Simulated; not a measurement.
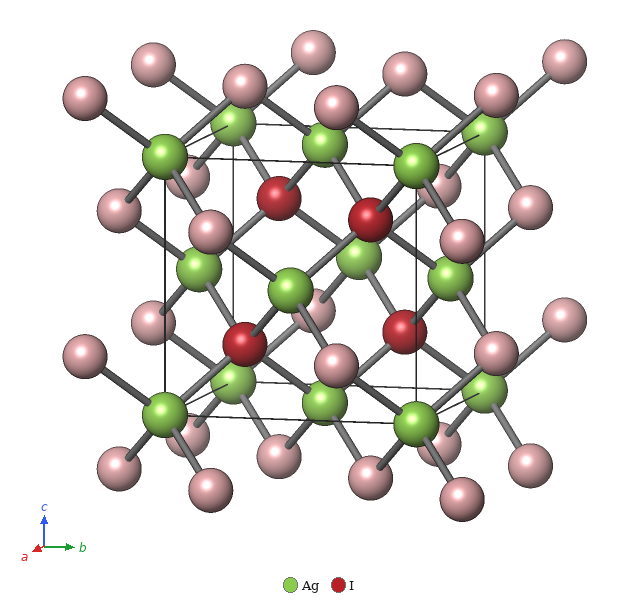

An orthographic ball-and-stick view of the structure, slightly off an axis. The conventional unit cell is outlined; an atom on or near a face, edge or corner is repeated at each equivalent position. The first bonded neighbours in the surrounding cells are also shown, in fainter colours.

AgI, zinc blende (sphalerite type), space group F-43m (No. 216), a = 6.728 Å, b = 6.728 Å, c = 6.728 Å, α = 90.00°, β = 90.00°, γ = 90.00°. Provenance: a structure type filled with these elements by a generator (whether the compound takes this form wasn't checked). The cell was then strained or its atoms displaced on purpose. A calculation with the program used it as input.

This one geometry was computed with an electronic-structure code (DFT, plane waves, PAW) at three levels of theory: r2SCAN, PBE and HSE06. It was relaxed with r2SCAN and then strained.

Q: How does the band gap change with the level of theory?

A: PBE: a gap of 1.35 eV, direct; r2SCAN: a gap of 1.83 eV, direct; HSE06: a gap of 2.52 eV, direct.

Q: Collect the results in a table.

A:
| level | cutoff (eV) | k-mesh of the run's cell | gap (eV) | pressure (GPa) |
| --- | --- | --- | --- | --- |
| r2SCAN | 500 | 6×6×6 | 1.83 | -1.7 |
| PBE | 420 | 6×6×6 | 1.35 | -1.0 |
| HSE06 | 420 | 4×4×4 | 2.52 | -1.1 |

Gaps are taken on the k-mesh, the band path or extra points of each run.

Wall-clock times with 2 atoms in the input: PBE single point, 1.3 s; r2SCAN single point, 2.8 s; HSE06 single point, 20 s. They ran on 4 threads (processor not recorded). The times give a sense of scale, and aren't a controlled comparison. The program was a development build.
